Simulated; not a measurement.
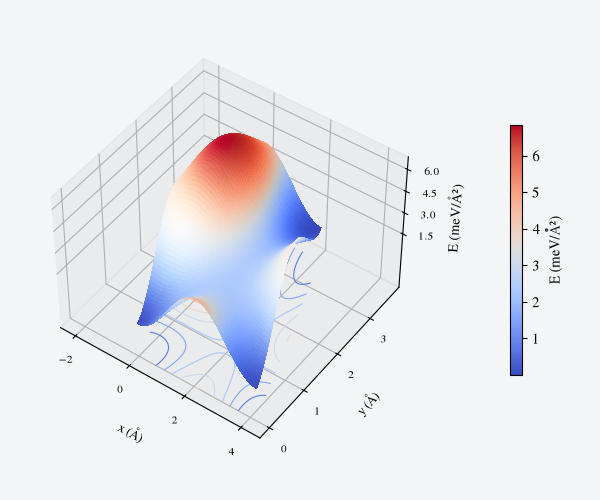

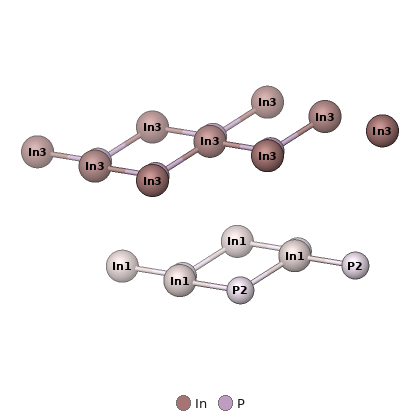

Energy landscape of a bilayer of two InP sheets of the honeycomb type (4 atoms in the cell). The upper layer of a bilayer is slid over the lower one; relaxed at each slide: nothing; the origin of the map has P4 above In1; the distance between the facing planes is held at 3.96 Å. Places are given modulo a cell vector. The map is drawn in real space over the plane of the slide. Grid: 9 × 9 points; 19 points were computed and 62 follow by symmetry. Energies are in meV/Å², from the lowest grid point. At a held distance the lowest stacking need not be the one that binds best once the distance relaxes. Theory: DFT PBE+D3(BJ), scalar-relativistic, plane waves, PAW. Settings: cutoff 420 eV, k-mesh 9×9×1, gaussian smearing 0.05 eV, no spin polarisation.

Drawn: a relief with its contours projected below, the highest walls cut off. Between grid points the surface is interpolated. The second picture is the structure at the lowest point; the lower layer is drawn fainter.

Describe this landscape.

Answer. The lowest grid point is at (0/9, 0/9) of the cell vectors. The highest grid point, (3/9, 6/9) of the cell vectors, lies 6.84 meV/Å² above the lowest. On the interpolated surface the easiest way out of the lowest well to its copy in the next cell or period passes a barrier of about 2.4 meV/Å². Facing atoms of the upper layer at the lowest point: P above In; at the highest: P above P of a deeper plane.

Each point was launched as `dft run input.yaml --threads 1 --pin off --max-ram 3072MiB --backend cpu --events-out ev --progress --plain --runs-dir out`. Time for the 19 points that were run: 4.3 min on 1 thread of Intel(R) Xeon(R) Platinum 8488C (Sapphire Rapids), with other jobs on the host.

PAW datasets: the set soft_1.
